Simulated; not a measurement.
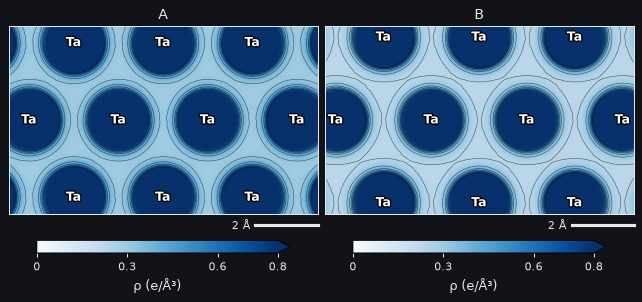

Ta. The valence charge density (pseudo) of two cells that differ in size, on the (100) plane of each (indices in the axes of the calculation cell), at one length scale and on one colour scale: B has 20.6 Å³ an atom and A 16.8.

The calculation used DFT, revPBE, plane waves (420 eV) with PAW, scalar-relativistic.

In a PAW calculation such maps are meaningful between the atoms, not at the nuclei.

The larger cell:

```
Ta
1.0
     0.00000    2.17540    2.17540
     2.17540    0.00000    2.17540
     2.17540    2.17540    0.00000
Ta
1
Direct
  0.00000 0.00000 0.00000
```

The smaller cell: a = 2.873 Å, b = 2.873 Å, c = 2.873 Å, α = 60.00°, β = 60.00°, γ = 60.00°.

Question: What does the compression do to the bonding and the properties?

Answer: From the larger cell to the smaller, Ta–Ta goes from 3.08 to 2.87 Å, and the density at its midpoint from 0.24 to 0.31 e/Å³; the pressure goes from −12 to 30 GPa.

Of two timed runs behind this (revPBE equation of state), the shorter needed 0.77 s of wall time and the longer 1.3 s, on 2 threads of Arm Neoverse V2. The hosts were shared, so the times are rough. The program was a development build.
